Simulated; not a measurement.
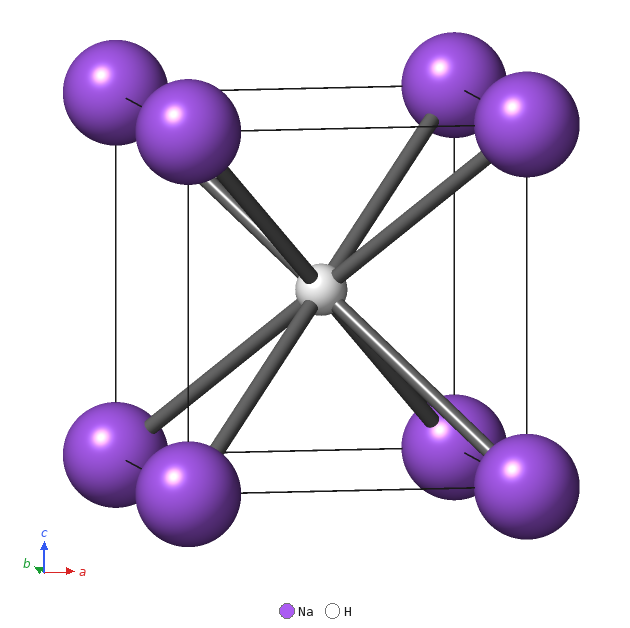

Crystal structure, ball-and-stick style, seen slightly off an axis. The frame is the simulation cell; atoms at its boundary are shown with their periodic copies.

The run was set up as follows:
```yaml
crystal:
  lattice:
    - [2.7796136246, 0.0, 0.0]
    - [0.0, 2.9323912064, 0.0]
    - [0.0, 0.0, 2.9323912064]
  atoms:
    - { symbol: Na, position: [0.0, 0.0, 0.0] }
    - { symbol: H, position: [0.5, 0.5, 0.5] }
kpoints:
  mp_grid: { grid: [6, 6, 6] }
  band_path:
    path: [[0.0, 0.0, 0.0], [0.0, 0.5, 0.0], [0.5, 0.5, 0.0], [0.5, 0.5, 0.5]]
    npoints: 1
hamiltonian:
  xc: hse06
scf:
  occupations: { method: fixed }
  n_extra_bands: 4
output:
  forces: true
  stress: true
  eigenvalues: true
```

The numbers come from DFT, HSE06, plane waves, PAW, using a basis cut at 420 eV, 6×6×6 k-mesh, no spin polarisation.

### What is the band gap, if any?

A semiconductor at this level, with a gap of 1.70 eV, indirect; the smallest direct gap is 5.86 eV.

### State the hydrostatic pressure.

The computed pressure is 1.9 GPa (compressed: it would expand). The stress isn't hydrostatic: its largest component is 6.4 GPa in size.

The structure comes from a structure type filled with these elements by a generator (whether the compound takes this form wasn't checked). The cell was then strained or its atoms displaced on purpose. It was the input of a calculation with the program.

Cost: the HSE06 single point behind this (2 atoms in its input) took 7.1 s of wall time on 4 threads (processor not recorded). The program was a development build.
